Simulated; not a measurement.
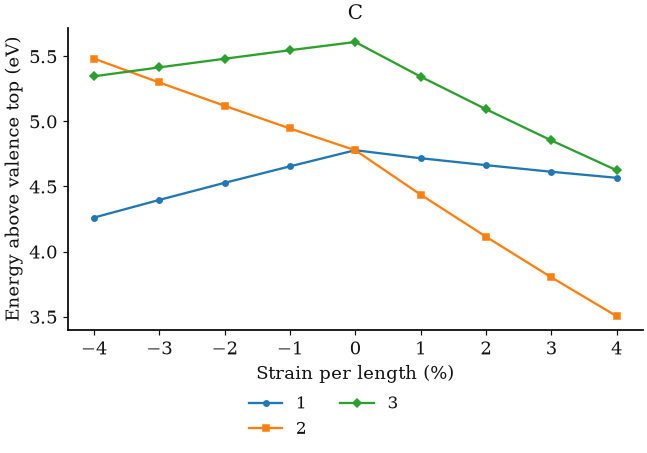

Lowest conduction level at each named k point, counted from the valence-band top at Γ. The curves are numbered.

System: diamond-type C, space group Fd-3m (No. 227), 2 atoms in the primitive cell, relaxed with r2SCAN; unstrained, cubic a = 3.560 Å. The cell is strained biaxially in the xy plane; the length along z is relaxed again with r2SCAN. Points keep the names of the unstrained cell; those that the strain makes unlike carry their directions on the cubic axes x, y, z. Computed with an electronic-structure code: PBE, built-in PAW set, no spin polarisation, no spin-orbit coupling, 12×12×12 k mesh, 420 eV cutoff.

**Which curve belongs to which k point: X [001], X [100]/[010] and Γ?**

1 is X [100]/[010]; 2 is X [001]; 3 is Γ. X [100]/[010] goes from 4.26 through a maximum of 4.78 eV near 0 % to 4.57 eV, X [001] falls by 1.98 eV and Γ goes from 5.35 through a maximum of 5.61 eV near 0 % to 4.62 eV.

**How does the strain split the X points of the conduction band?**

Unstrained, the X points are equivalent. At −4 % the lowest conduction level is 4.26 eV at X [100]/[010] and 5.48 eV at X [001] above the valence top, a splitting of 1.22 eV, or 305 meV for each 1 % of strain on average.

The smallest gap over all k points computed is 3.64, 3.77, 3.90, 4.03, 4.15, 3.80, 3.47, 3.15 and 2.85 eV in turn; it lies up to 0.66 eV under the lowest value plotted. The strain splits the threefold valence top at Γ, and levels count from its highest part. LDA, GGA and most meta-GGA functionals understate gaps. The cell was built by a generator and needn't be a form met in nature. Diamond is metastable; the stable form of carbon is graphite.

Cost: 9 timed runs behind this (PBE single point; inputs of 2 atoms) took 0.45 to 0.97 s of wall time each (median 0.87 s), on 2 threads of AMD EPYC 7R13 (Zen 3). Launch command: `dft run input.yaml --threads 2 --pin off --max-ram 29491MiB --backend cpu --events-out ev --progress --plain --runs-dir out`. The hosts were shared with other jobs. The program was a development build.
